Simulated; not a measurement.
System: rocksalt MgSe, space group Fm-3m, 2 atoms in the primitive cell, relaxed with r2SCAN; cubic a = 5.473 Å. Run without spin-orbit coupling: PBE, built-in PAW set, 8×8×8 k mesh, 420 eV cutoff, Fermi-Dirac smearing of 0.02 eV. Run with it: PBE, built-in PAW set, 8×8×8 k mesh, 420 eV cutoff, fixed occupations. Neither carries moments.

Without spin-orbit coupling the direct gap is 2.53 eV at Γ.

Question: What does spin-orbit coupling change near the gap?

Answer: The threefold valence top at Γ (six states with spin) splits into a fourfold level on top and a twofold one 0.42 eV below it, the split-off level. The vertical gap goes from 2.53 to 2.39 eV at Γ. A third of the splitting is 0.14 eV, which accounts for the change at Γ: the fourfold level rises by about that much. The smallest gap over all k points computed narrows from 1.80 eV (valence top at Γ, conduction bottom at X) to 1.67 eV.

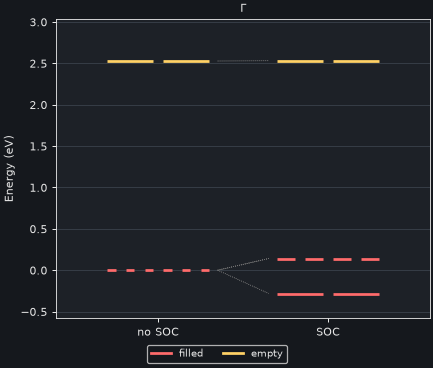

Levels at Γ, each bar one state with spin counted. Zero is the valence top without spin-orbit coupling, and the two sets are aligned on the mean of the six top valence states at Γ.

LDA, GGA and most meta-GGA functionals understate gaps.

Timing: of two timed runs behind this (inputs of 2 atoms), the shorter took 1.5 s of wall time and the longer 5.4 s, on 2 threads of Arm Neoverse V1 (where recorded). For example: PBE single point, 1.5 s. Some hosts were shared with other jobs. The program was a development build.
